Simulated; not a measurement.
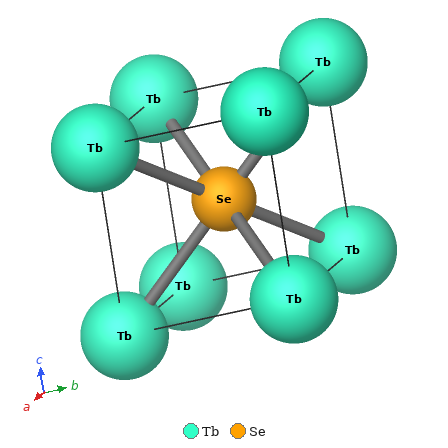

System: TbSe, space group Fm-3m (No. 225) (cell built by us, not taken from a database). The picture shows the cell.

Input of the run:
```
crystal:
  lattice:
    - [0.0, 2.8944769277, 2.8944769277]
    - [2.8944769277, 0.0, 2.8944769277]
    - [2.8944769277, 2.8944769277, 0.0]
  atoms:
    - { symbol: Tb, position: [0.0, 0.0, 0.0] }
    - { symbol: Se, position: [0.5, 0.5, 0.5] }
basis:
  ecutwfc: 690
kpoints:
  mp_grid: { grid: [16, 16, 16] }
hamiltonian:
  xc: pbe
  pseudopotentials:
    kind: paw
    paw: { Tb: "pseudopotentials/pbe/nc/lanthanide_3plus/Tb.nc.paw" }
scf:
  occupations: { method: fermi_dirac, width: 0.15 }
output:
  forces: true
  stress: true
  eigenvalues: true
elastic:
  mode: relaxed_ion
  amplitude: 0.005
```

Command:
```bash
dft run input.yaml --threads 1 --pin off --max-ram 2560MiB --backend cpu --events-out ev --progress --plain --runs-dir out
```

Computed with an electronic-structure code: elastic stress-strain coefficients at zero temperature from small strains of the given cell, Voigt order xx yy zz yz xz xy, Cartesian axes of the cell vectors; plane waves with PAW datasets, Γ-centred k mesh. Level: PBE, no spin polarisation.

```json
{"setting": "wave cutoff", "value": "690 eV"}
{"setting": "k mesh", "value": "16×16×16"}
{"setting": "occupations", "value": "Fermi–Dirac"}
{"setting": "smearing width", "value": "0.15 eV"}
{"setting": "ions", "value": "relaxed"}
{"setting": "strain amplitude", "value": "0.005"}
```

What does the calculation give for the Young's modulus as a function of direction in the xy, xz and yz planes?

Over all directions E runs from 36 to 197 GPa, a ratio of 5.5, a strong anisotropy. E is 197 GPa along x, y and z alike, and 36 GPa along the body diagonal x + y + z. The Hill averages are K = 80 GPa and G = 32 GPa, Poisson's ratio 0.33; K/G = 2.55.

Stiffness matrix C (GPa), Voigt order:
```json
{"": "xx", "xx": "200.6", "yy": "20.1", "zz": "20.1", "yz": "0.0", "xz": "0.0", "xy": "0.0"}
{"": "yy", "xx": "20.1", "yy": "200.6", "zz": "20.1", "yz": "0.0", "xz": "0.0", "xy": "0.0"}
{"": "zz", "xx": "20.1", "yy": "20.1", "zz": "200.6", "yz": "0.0", "xz": "0.0", "xy": "0.0"}
{"": "yz", "xx": "0.0", "yy": "0.0", "zz": "0.0", "yz": "12.6", "xz": "0.0", "xy": "0.0"}
{"": "xz", "xx": "0.0", "yy": "0.0", "zz": "0.0", "yz": "0.0", "xz": "12.6", "xy": "0.0"}
{"": "xy", "xx": "0.0", "yy": "0.0", "zz": "0.0", "yz": "0.0", "xz": "0.0", "xy": "12.6"}
```

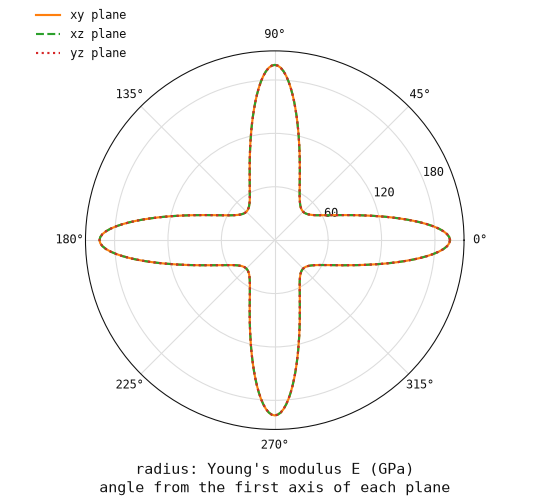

Caveats: metal sensitive to the k mesh; mixed paw set; no spin polarisation, a magnetic state may lie lower.

Timing: the PBE elastic-constant run behind this (2 atoms in its input) took 7.1 min on one thread of Intel Xeon Platinum 8375C (Ice Lake), with a peak memory of 1.4 GiB. The host was shared, so the time is rough. The program was a development build.
